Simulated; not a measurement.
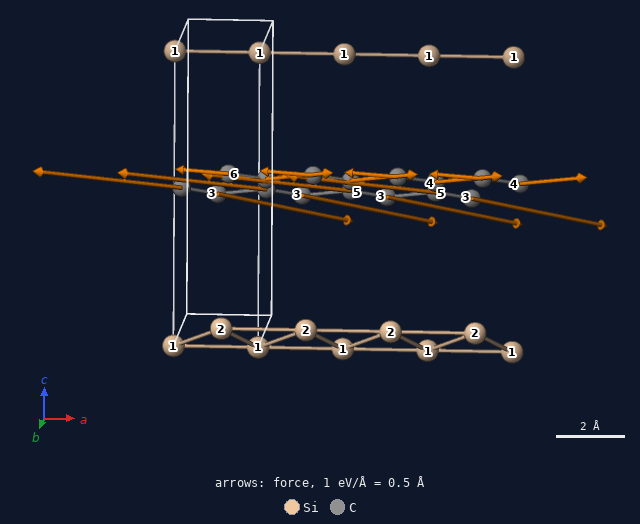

Starting geometry of a crystal of SiC₂ (a generated structure, set up in P1) (coarse preliminary run) with the computed forces as orange arrows. Style: ball-and-stick. Shown: the cell of the calculation, repeated 4 × 1 × 1 with one cell outlined, from a free direction.

Theory: DFT PBE, scalar-relativistic, plane waves, PAW.

The input:
```yaml
crystal:
  lattice:
    - [1.2645364879, -2.1688191489, -0.0064407153]
    - [-3.6217017848, -2.0695682044, 0.0234949303]
    - [0.0546498686, 0.0043981072, -8.9155294296]
  atoms:
    - { symbol: Si, position: [-0.0008302569, -0.0134720362, -0.0019823401] }
    - { symbol: Si, position: [0.4843031341, 0.4922668033, 0.0055453691] }
    - { symbol: C, position: [0.4859135725, 0.8229087726, 0.498565302] }
    - { symbol: C, position: [0.9821715293, 0.3484231526, 0.5000128736] }
    - { symbol: C, position: [1.0375815926, 0.6810752593, 0.5016762836] }
    - { symbol: C, position: [0.5108604284, 0.1687980484, 0.4961825119] }
basis:
  ecutwfc: 420
kpoints:
  mp_grid: { grid: [8, 6, 4] }
hamiltonian:
  xc: pbe
scf:
  occupations: { method: gaussian, width: 0.2 }
  lower_state_search: "off"
output:
  forces: true
  stress: true
  eigenvalues: true
relax:
  adjacent_minimum: "off"
  f_tol: 0.025
  max_steps: 60
  cell: { stress_tol: 0.25 }
```

Run as
```bash
dft run input.yaml --threads 1 --pin off --max-ram 2560MiB --backend cpu --events-out ev --progress --plain --runs-dir out
```

Is this structure relaxed? If not, where do the atoms go?

It isn't relaxed: the largest force vector, on C3, is 10.81 eV/Å. The final displacements have little in common with the starting forces (cosine between the two patterns 0.11). The energy falls by 1.512 eV per cell of the calculation in 20 accepted moves (24 points after the start). The largest force component goes from 11 to 0.0051 eV/Å. Pressure: 4.38 GPa at the start and 0.01 GPa at the end. The line search rejected the trial steps at points 6, 16 of the run, counted from 0. The SCF was repeated twice at an unchanged geometry on a basis and grid sized afresh for the cell, which shifted the energy by 8.9 meV per cell of the calculation at most. Si2 moves most relative to the cell: 0.89 Å roughly along [−3 0 1]. By element the largest moves are Si 0.89 Å, C 0.09 Å. The drawn cell changes as follows: a 2.511 → 2.457 Å (−2.1 %), b 4.171 → 4.226 Å (+1.3 %), c 8.916 → 9.521 Å (+6.8 %), α 90.6° → 90.1°, β 89.7° → 86.2°, γ 90.5° → 90.0°; the volume changes by +5.6 %. Among the contacts that change: Si1–Si2 2.425 → 3.506 Å, Si1–Si2 (another image) 2.484 → 3.506 Å, C3–C5 1.267 → 1.416 Å, C4–C6 1.530 → 1.416 Å. Among the angles between lasting bonds that change: Si1–Si1–Si2 120.9° → 89.9°, Si1–Si1–Si2 59.1° → 90.1°, Si1–Si1–Si2 60.4° → 90.1°. The space group, which depends on the tolerance, stays P1 (No. 1).

The PBE cell relaxation behind this (6 atoms in its input) needed 3.7 min on one thread of Intel Xeon 6975P-C (Granite Rapids), with a peak memory of 0.46 GiB. The host was shared, so the time is rough. The program was a development build.
